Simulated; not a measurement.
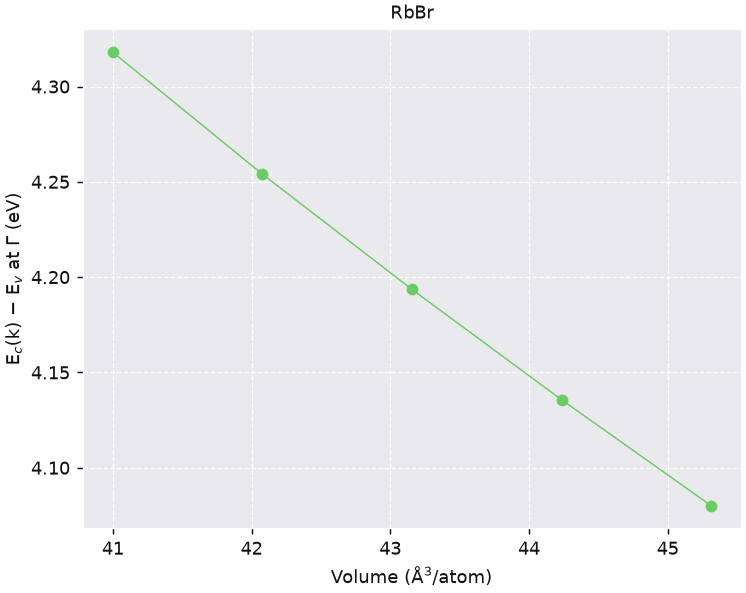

Lowest conduction level at Γ, counted from the valence-band top at Γ.

System: rocksalt RbBr, space group Fm-3m (No. 225), 2 atoms in the primitive cell. The cell is scaled uniformly. Computed with an electronic-structure code: PBE, built-in PAW set, no spin polarisation, no spin-orbit coupling, 9×9×9 k mesh, 420 eV cutoff, Fermi-Dirac smearing of 0.05 eV.

How does this level move from 41.00 Å³/atom to 45.31 Å³/atom?

Answer. Γ falls by 0.24 eV.

What is the deformation potential dE/d ln V?

Answer. A straight line against ln V has a slope of −2.4 eV at Γ.

The values:
```csv
volume,Γ (eV),pressure (GPa)
41.00 Å³/atom,4.32,0.7
42.08 Å³/atom,4.25,0.3
43.16 Å³/atom,4.19,0.0
44.23 Å³/atom,4.14,−0.3
45.31 Å³/atom,4.08,−0.5
```

Spin-orbit coupling is left out, which matters for Br. LDA, GGA and most meta-GGA functionals understate gaps. A mesh with an odd division misses points of the zone boundary, where a smaller gap can lie.

Cost: 5 timed runs behind this (inputs of 2 atoms) took 2.9 to 11 s of wall time each (median 3.4 s), on one thread (processor not recorded). Launch command: `dft run input.yaml --threads 1 --pin off --max-ram 2048MiB --backend cpu --events-out ev --progress --plain --runs-dir out`. The program was a development build.
